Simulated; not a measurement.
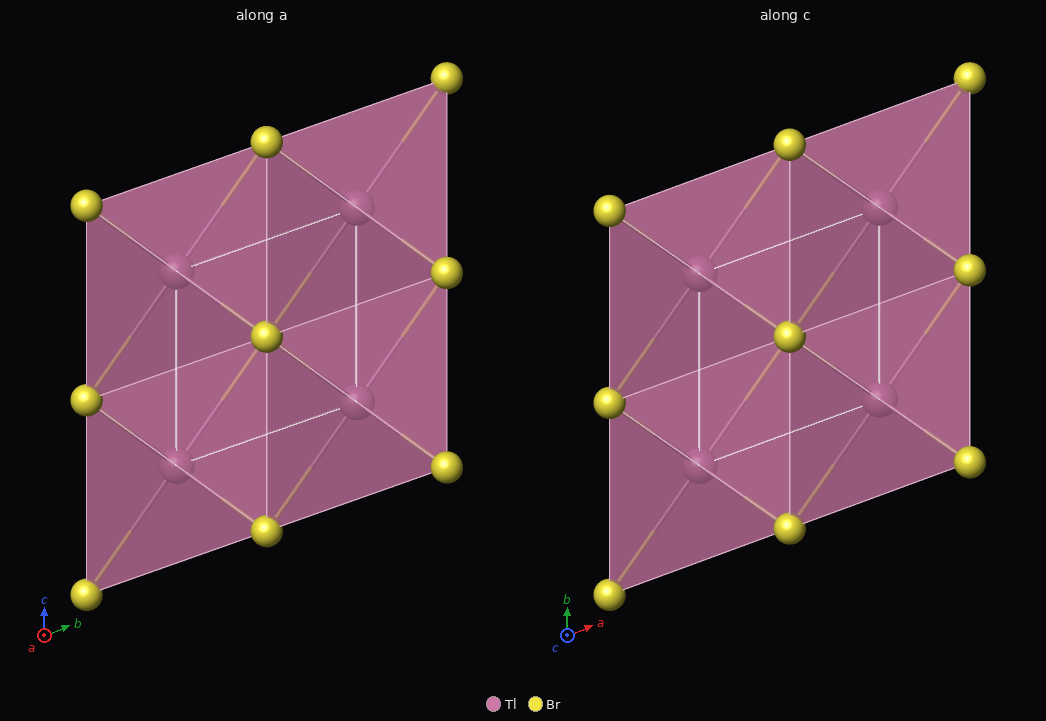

Polyhedral drawing of the structure, looking along the a axis and along the c axis. Lines trace the edges of the simulation cell. Some atoms of the next cells are drawn as well.

The input file of the run:
```yaml
crystal:
  lattice:
    - [0.0449326942, 3.3407207577, 3.3407207577]
    - [3.3407207577, 0.0449326942, 3.3407207577]
    - [3.3856534519, 3.3856534519, 0.0]
  atoms:
    - { symbol: Tl, position: [0.0, 0.0, 0.0] }
    - { symbol: Br, position: [0.5, 0.5, 0.5] }
kpoints:
  mp_grid: { grid: [6, 6, 6] }
  band_path:
    path:
      - [0.0, 0.0, 0.0]
      - [0.5, 0.0, 0.5]
      - [0.625, 0.25, 0.625]
      - [0.375, 0.375, 0.75]
      - [0.5, 0.5, 0.5]
      - [0.5, 0.25, 0.75]
      - [0.0, 0.0, 0.5]
      - [0.0, 0.5, 0.0]
    npoints: 1
hamiltonian:
  xc: pbe
scf:
  occupations: { method: fermi_dirac, width: 0.02 }
  n_extra_bands: 4
output:
  forces: true
  stress: true
  eigenvalues: true
```
Run as:
```sh
dft run input.yaml --threads 4 --pin off --max-ram 3686MiB --backend cpu --events-out ev --progress --plain --runs-dir out
```

Theory: DFT, PBE, plane waves, PAW. Numerical settings: wavefunction cutoff 420 eV, a 6×6×6 mesh of k-points, Fermi-Dirac smearing of 0.02 eV, no spin polarisation.

Question: Predict the gap.

Answer: A semiconductor at this level, with a gap of 2.11 eV, indirect; the smallest direct gap is 2.16 eV.

Question: How far is the cell from zero pressure?

Answer: The computed pressure is 0.7 GPa (compressed: it would expand).

The structure comes from a structure type filled with these elements by a generator (whether the compound takes this form wasn't checked). The cell was then strained or its atoms displaced on purpose. A calculation with the program used it as input.

Run time: the PBE single point behind this (2 atoms in its input) took 3.9 s of wall time on 4 threads (processor not recorded). The program was a development build.
